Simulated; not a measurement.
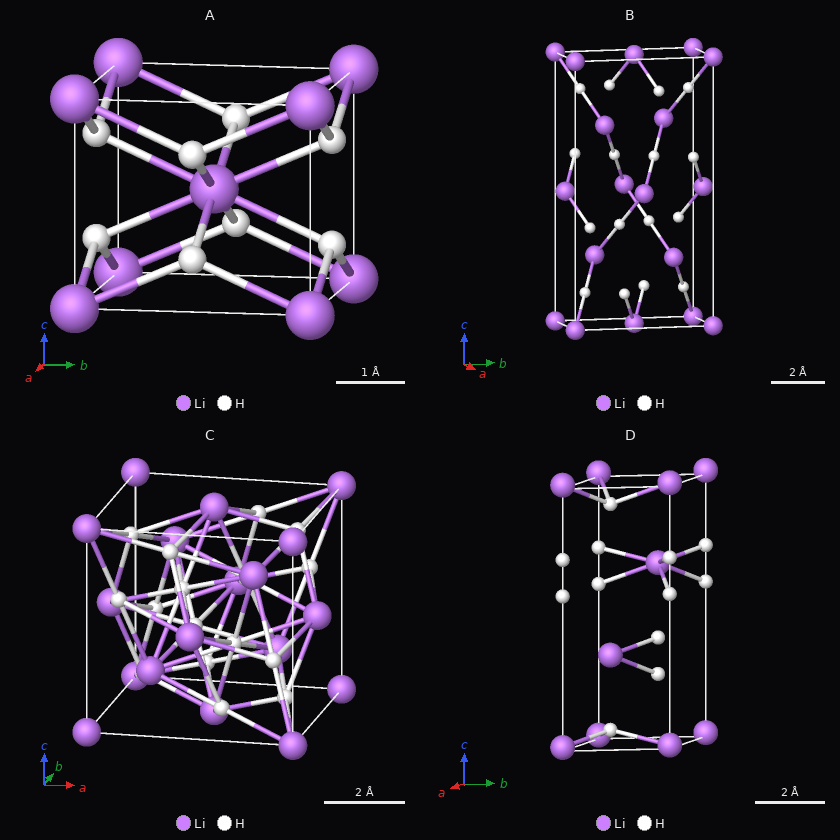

Four structures of LiH2, each relaxed to rest (conventional cells in solid outline, small ones repeated, each panel with its own scale). Method: DFT PBE, scalar-relativistic, plane waves, PAW, without spin polarisation.

**Name the structure in each panel.**

A: 6 atoms a cell on a body-centred tetragonal lattice, I4/mmm; B: 24 atoms a cell on a face-centred orthorhombic lattice, Fddd; C: cubic Laves phase (C15, MgCu₂ type), Fd-3m; D: 9 atoms a cell on a rhombohedral (trigonal R) lattice, R3m.

**Which of these is lowest in energy, and how far above it do the others lie?**

A, then B (+31 meV/atom), D (+54 meV/atom) and C (+449 meV/atom), energies at zero smearing.

**Collect the results in a table.**

| panel | structure | E − E(lowest) (meV/atom) | volume (Å³/atom) | gap (eV) |
| --- | --- | --- | --- | --- |
| A | I4/mmm | 0 | 6.6 | metal |
| B | Fddd | 31 | 6.8 | metal |
| D | R3m | 54 | 7.6 | metal |
| C | Fd-3m | 449 | 6.4 | metal |

Some of these may be structure types tried for this composition rather than known phases, and the most stable form need not be among them. Gaps are taken on the k-mesh, the band path or extra points of each run.

Wall time of the runs: PBE single point (3 atoms), 26 s; PBE cell relaxation (3 runs, 3 to 6 atoms), 6.8 to 82 s each. They ran on one thread of various AMD EPYC, Arm Neoverse and Intel Xeon processors. The times give a sense of scale, and aren't a controlled comparison. The hosts were shared, so the times are rough. The program was a development build.
